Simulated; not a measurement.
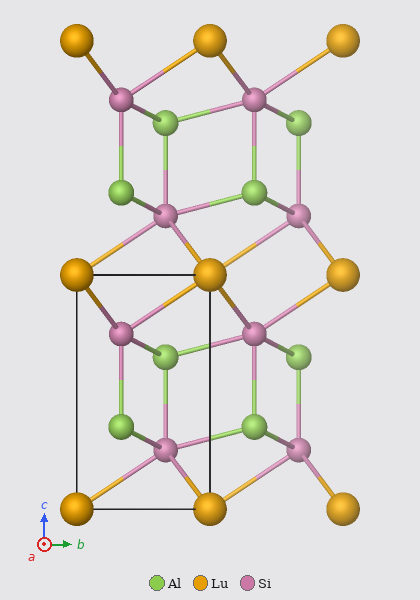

Projection along an edge of the hexagonal mesh, stacking direction c upwards. Every atom sits on one of the three columns of the mesh; call them A, B, C in the order in which they first turn up. The sequence starts with the first layer at or above the cell's origin.

The compound is LuAl2Si2 (space group P-3m1, No. 164), taken as the geometry relaxed with the program, DFT, PAW plane waves, pbe; the starting structure was generated, so it need not be a known form of this composition.

> List the layers of one repeat.

Lu(A) – Si(B) – Al(C) – Al(B) – Si(C) (five layers in 6.39 Å).

> How are the Si layers alone stacked?

Si layers alone: BC, the hexagonal close-packed type.

> Which positions between or in the Si layers do the other atoms fill?

Al: two tetrahedral sites; Lu: one octahedral site in each hexagonal cell.

Heights of the layers:

```
layer  atoms (column)  height (Å)  to next (Å)
    1           Lu(A)        0.00         1.61
    2           Si(B)        1.61         0.63
    3           Al(C)        2.24         1.90
    4           Al(B)        4.15         0.63
    5           Si(C)        4.78         1.61
```

Time and hardware: the run behind this (5 atoms in its input) needed 34 s of wall time on 2 threads of Intel Xeon Gold 6455B (Sapphire Rapids), with a peak memory of 0.49 GiB. Command: `dft run input.yaml --threads 2 --pin off --max-ram 2560MiB --backend cpu --events-out ev --progress --plain --runs-dir out`. The host was shared with other jobs. The program was a development build.
